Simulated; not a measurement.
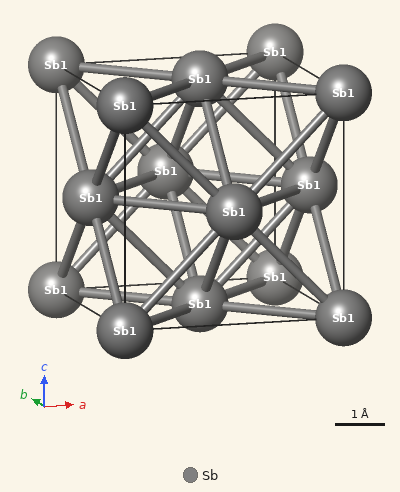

The structure (ball-and-stick view of the cell 4 times as large as that of the calculation, set on its symmetry axes, seen slightly off an axis; atoms are numbered from 1 in the order of the input).

## What a change does: single-point calculation on Sb

System: Sb (Fm-3m, 1 atom in the cell).
Method of the first run: DFT, revPBE, plane waves (420 eV) with PAW, scalar-relativistic, no spin polarisation.

Text and figures count atoms from 1; the logs count them from 0 in places.

## The input, the first run
```yaml
crystal:
  lattice:
    - [0.0, 2.3411193167, 2.3411193167]
    - [2.3411193167, 0.0, 2.3411193167]
    - [2.3411193167, 2.3411193167, 0.0]
  atoms:
    - { symbol: Sb, position: [0.0, 0.0, 0.0] }
hamiltonian:
  xc: revpbe
  pseudopotentials:
    kind: paw
    paw:
      Sb: "pseudopotentials/Sb.paw"
basis:
  ecutwfc: 420
  fft_grid_basis: typed
kpoints:
  mp_grid: { grid: [13, 13, 13], shift: [0, 0, 0] }
magnetization:
  spin_polarized: false
scf:
  occupations: { method: fermi_dirac, width: 0.1 }
  lower_state_search: "off"
output:
  stress: true
```

Hardware: 2 threads of an Arm (aarch64) CPU, shared host.

## Output, shortened to warnings, some set-up lines, iterations and results (the first run)
```
Basis set: ecut = 420 eV, 531 PW (Γ)
Symmetry: 48 space group operations
k-points: 84 of 2197
Initial density: superposition of atomic densities (neutral atoms: chi_scale 0, normalization atom), corrected by the library's trained network
[...]
SCF iter   1: F=—  HF=-6490.310950 eV  |F-HF|=—  |Δ(HF+E_count)|=         —  Δρ=2.23e-3  dr2=6.16e-4  ethr=1.77e-3  ⟨swp⟩=5.0  Hψ=5809  notcnv=0
SCF iter   2: F=—  HF=-6490.310380 eV  |F-HF|=—  |Δ(HF+E_count)|=   5.70e-4  Δρ=1.15e-3  dr2=2.67e-4  ethr=4.11e-6  ⟨swp⟩=2.0  Hψ=2200  notcnv=0
SCF iter   3: F=—  HF=-6490.310400 eV  |F-HF|=—  |Δ(HF+E_count)|=   1.99e-5  Δρ=3.99e-4  dr2=2.13e-5  ethr=1.78e-6  ⟨swp⟩=1.9  Hψ=1145  notcnv=0
SCF iter   4: F=—  HF=-6490.310400 eV  |F-HF|=—  |Δ(HF+E_count)|=   6.24e-7  Δρ=5.97e-5  dr2=1.02e-6  ethr=1.42e-7  ⟨swp⟩=2.2  Hψ=1602  notcnv=0
SCF iter   5: F=-6490.310400 eV  HF=-6490.310400 eV  |F-HF|=1.08e-7  |Δ(HF+E_count)|=   2.32e-7  Δρ=1.93e-5  dr2=9.66e-8  ethr=6.82e-9  ⟨swp⟩=2.0  Hψ=1602  notcnv=0
SCF iter   6: F=-6490.310400 eV  HF=-6490.310400 eV  |F-HF|=6.21e-9  |Δ(HF+E_count)|=   5.49e-8  Δρ=4.21e-6  dr2=4.98e-9  ethr=6.44e-10  ⟨swp⟩=2.6  Hψ=3606  notcnv=0
SCF 1 converged in 6 iterations: F = -6490.310400 eV  dr2 = 4.98e-9
SCF converged after 6 iterations
Free energy (F): -6490.310400 eV
Harris-Foulkes:  -6490.310400 eV  (|F-HF|=6.21e-9)
Internal energy: -6490.286095 eV  (E = F + TS)
E sigma→0 (E₀):  -6490.298247 eV
Entropy (-TS):   -0.024305 eV (-24.305 meV/atom)
Fermi energy:    12.545038 eV
--- Per-component energies (eV) ---
  E_band       = -132.510189
  E_kinetic    = 207.037866
  E_local      = -1393.649803  (includes V_loc(G=0)·N_el)
  E_nonlocal   = 361.272275
  E_hartree    = 641.093926
  E_xc         = -138.942430
  E_vxc        = -96.625655  (∫ρ·V_xc dr)
  E_paw        = -4580.821225  (= ΣΔE_a)
  E_vpaw       = -492.736210  (= ΣTr[D̂ρ^β])
  E_aug_tail   = -0.000001  (compensation charges beyond the density's cutoff)
  E_ewald      = -1586.269791
  E_core_change = -0.006912  (= ΣΔE_core)
  E_smearing   = -0.024305  (= −TS)
  E_closure    = -0.000000  (closes the sum)
  Σ components = -6490.310400   (vs F -6490.310400, Δ=0.00e0)
--- Stress (GPa, compression-positive) ---
        5.690399       0.000000      -0.000000
        0.000000       5.690399      -0.000000
        0.000000       0.000000       5.690399
  P = ⅓ Tr σ = 5.6904 GPa (56.904 kbar)
```

The input of the second run differs as follows (lines with − go, lines with + come):
```diff
-    - [0.0, 2.3411193167, 2.3411193167]
-    - [2.3411193167, 0.0, 2.3411193167]
-    - [2.3411193167, 2.3411193167, 0.0]
+    - [0.0, 2.3745683975, 2.3745683975]
+    - [2.3745683975, 0.0, 2.3745683975]
+    - [2.3745683975, 2.3745683975, 0.0]
```

Predict how the results change.

With the same functional and potentials, the second run lies 28.5 meV per atom lower. The pressure goes from 5.69 to 2.62 GPa. The volume per atom goes from 25.66 to 26.78 Å³. The cell is scaled evenly with the atoms at fixed fractional positions, so −ΔP/Δ ln V estimates the bulk modulus midway between the two volumes: about 72 GPa. The number of SCF iterations is the same.

## Output, shortened to warnings, some set-up lines, iterations and results (the second run)
```
Basis set: ecut = 420 eV, 531 PW (Γ)
Symmetry: 48 space group operations
k-points: 84 of 2197
Initial density: superposition of atomic densities (neutral atoms: chi_scale 0, normalization atom), corrected by the library's trained network
[...]
SCF iter   1: F=—  HF=-6490.339454 eV  |F-HF|=—  |Δ(HF+E_count)|=         —  Δρ=2.14e-3  dr2=5.67e-4  ethr=1.77e-3  ⟨swp⟩=5.0  Hψ=5877  notcnv=0
SCF iter   2: F=—  HF=-6490.338922 eV  |F-HF|=—  |Δ(HF+E_count)|=   5.32e-4  Δρ=1.02e-3  dr2=2.23e-4  ethr=3.78e-6  ⟨swp⟩=2.0  Hψ=2208  notcnv=0
SCF iter   3: F=—  HF=-6490.338935 eV  |F-HF|=—  |Δ(HF+E_count)|=   1.31e-5  Δρ=3.85e-4  dr2=2.17e-5  ethr=1.49e-6  ⟨swp⟩=1.4  Hψ=1089  notcnv=0
SCF iter   4: F=—  HF=-6490.338939 eV  |F-HF|=—  |Δ(HF+E_count)|=   4.33e-6  Δρ=5.02e-5  dr2=7.38e-7  ethr=1.45e-7  ⟨swp⟩=2.6  Hψ=1592  notcnv=0
SCF iter   5: F=-6490.338939 eV  HF=-6490.338939 eV  |F-HF|=7.31e-8  |Δ(HF+E_count)|=   1.67e-7  Δρ=1.49e-5  dr2=6.63e-8  ethr=4.92e-9  ⟨swp⟩=2.0  Hψ=1604  notcnv=0
SCF iter   6: F=-6490.338939 eV  HF=-6490.338939 eV  |F-HF|=2.46e-9  |Δ(HF+E_count)|=   3.87e-8  Δρ=2.84e-6  dr2=1.95e-9  ethr=4.42e-10  ⟨swp⟩=2.5  Hψ=3609  notcnv=0
SCF 1 converged in 6 iterations: F = -6490.338939 eV  dr2 = 1.95e-9
SCF converged after 6 iterations
Free energy (F): -6490.338939 eV
Harris-Foulkes:  -6490.338939 eV  (|F-HF|=2.46e-9)
Internal energy: -6490.313774 eV  (E = F + TS)
E sigma→0 (E₀):  -6490.326357 eV
Entropy (-TS):   -0.025165 eV (-25.165 meV/atom)
Fermi energy:    11.833428 eV
--- Per-component energies (eV) ---
  E_band       = -142.309970
  E_kinetic    = 206.321789
  E_local      = -1427.966344  (includes V_loc(G=0)·N_el)
  E_nonlocal   = 361.095461
  E_hartree    = 653.461120
  E_xc         = -138.605266
  E_vxc        = -96.157289  (∫ρ·V_xc dr)
  E_paw        = -4580.688634  (= ΣΔE_a)
  E_vpaw       = -492.528049  (= ΣTr[D̂ρ^β])
  E_aug_tail   = -0.000001  (compensation charges beyond the density's cutoff)
  E_ewald      = -1563.924987
  E_core_change = -0.006912  (= ΣΔE_core)
  E_smearing   = -0.025165  (= −TS)
  E_closure    = -0.000000  (closes the sum)
  Σ components = -6490.338939   (vs F -6490.338939, Δ=0.00e0)
--- Stress (GPa, compression-positive) ---
        2.618206       0.000000       0.000000
        0.000000       2.618206       0.000000
       -0.000000      -0.000000       2.618206
  P = ⅓ Tr σ = 2.6182 GPa (26.182 kbar)
```

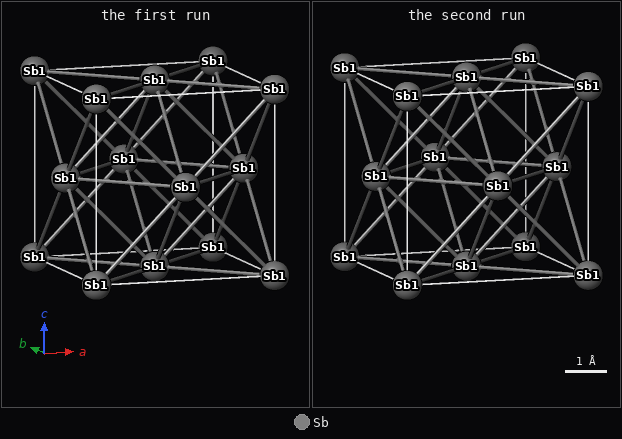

The two input geometries at one scale (ball-and-stick view of the cell 4 times as large as that of the calculation, set on its symmetry axes, seen slightly off an axis). No atom moves by more than 0.005 Å relative to the cell. Cell: a = b = c 4.682 → 4.749 Å (+1.4 %). Volume +4.3 %. Among the contacts that change: Sb1–Sb1 3.311 → 3.358 Å.

## The two runs side by side

| quantity | the first run | the second run |
| --- | --- | --- |
| outcome | converged | converged |
| free energy per atom (eV) | −6490.3104 | −6490.3389 |
| energy per atom, smearing taken to zero (eV) | −6490.2982 | −6490.3264 |
| pressure (GPa) | 5.69 | 2.62 |
| volume per atom (Å³) | 25.66 | 26.78 |
| SCF iterations | 6 | 6 |
| irreducible k-points | 84 | 84 |
| plane waves at Γ | 531 | 531 |
| wall time (shared host) | 0.7 s | 1.2 s |

For the first run: The cell is under a pressure of 5.7 GPa at this level, so it is not at its volume of zero pressure.
